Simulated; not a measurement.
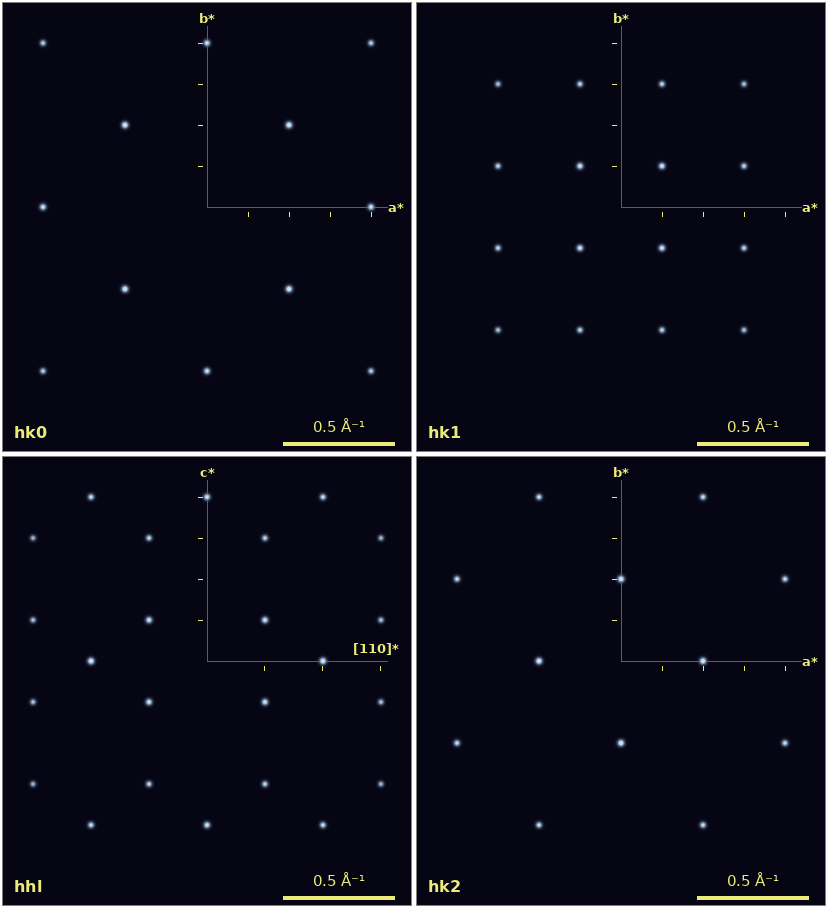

Simulated precession-type sections (X-rays; kinematic intensities, B = 0.5 Å²). The ticks mark integer indices of the conventional cell.

Q: Read the reciprocal cell and give the direct cell.

A: a* = 0.185, b* = 0.185, c* = 0.185 Å⁻¹; the cell is cubic with a = 5.41 Å.

Q: List the systematic absences.

A: Reflections are present only under these conditions. hkl: h + k = 2n, h + l = 2n; hk0: h = 2n, h + k = 4n; hhl: h + l = 2n; h00: h = 4n. The lattice is face-centred (F). Further gaps, such as 2 2 2, 4 4 2, come from atoms on special positions, not from the group's general conditions.

Q: Which space groups fit?

A: The intensities have Laue symmetry m-3m (the hk0 layer shows 4mm, hk1 shows 4mm). With these conditions only Fd-3m (No. 227) fits. The compound is Ru. Structure: coordinates from a relaxation with the program, DFT, r2SCAN, plane waves (500 eV) with PAW, scalar-relativistic; the starting structure was generated, so it need not be a known form of this composition.

The r2SCAN relaxation behind this (2 atoms in its input) took 31 s (wall time) on one thread of Intel Xeon Platinum 8259CL (Skylake/Cascade Lake). The host was shared, so the time is rough. The program was a development build.
